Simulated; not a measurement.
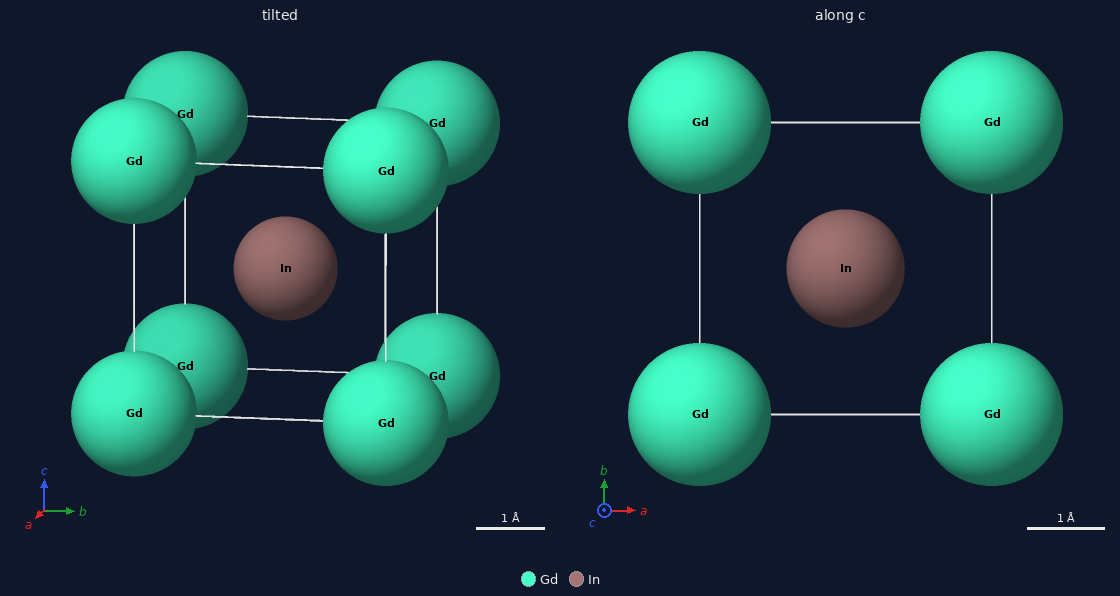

Crystal structure, spheres-only style, seen slightly off an axis and along the c axis. The conventional unit cell is drawn as a box.

GdIn, caesium chloride (CsCl, B2) type, space group Pm-3m (No. 221), a = 3.830 Å, b = 3.830 Å, c = 3.830 Å, α = 90.00°, β = 90.00°, γ = 90.00°. Provenance: a structure type known for this compound. Earlier steps of the study may have refined or changed the cell and positions. The program was used for an electronic-structure calculation on it.

This one geometry was computed with an electronic-structure code (DFT, plane waves, PAW) at three levels of theory: PBE+U (U_eff = 7.00 eV on Gd f), PBE+U with spin-orbit coupling (U_eff = 5.00 eV on Gd f) and PBE+U (U_eff = 5.00 eV on Gd f).

How does the band gap change with the level of theory?

All levels give a metal.

Collect the results in a table.

| level | cutoff (eV) | k-mesh of the run's cell | gap (eV) | pressure (GPa) | absolute moment (μB/atom) |
| --- | --- | --- | --- | --- | --- |
| PBE+U (U_eff = 7.00 eV on Gd f) | 420 | 8×8×8 | metal | -0.6 | 3.74 |
| PBE+U with spin-orbit coupling (U_eff = 5.00 eV on Gd f) | 420 | 8×8×8 | metal | -0.8 | 3.71 |
| PBE+U (U_eff = 5.00 eV on Gd f) | 420 | 8×8×8 | metal | -0.7 | 3.74 |

Gaps are taken on the k-mesh, the band path or extra points of each run.

Wall-clock times with 2 atoms in the input: PBE+U single point (2 runs), 1.6 to 6.7 s each; PBE+U single point with spin-orbit coupling, 24 s. They ran on 4 threads of Arm Neoverse V1 or Intel Xeon Platinum 8488C (Sapphire Rapids). Each time covers all that its run computed. The hosts were shared, and the program was a development build.
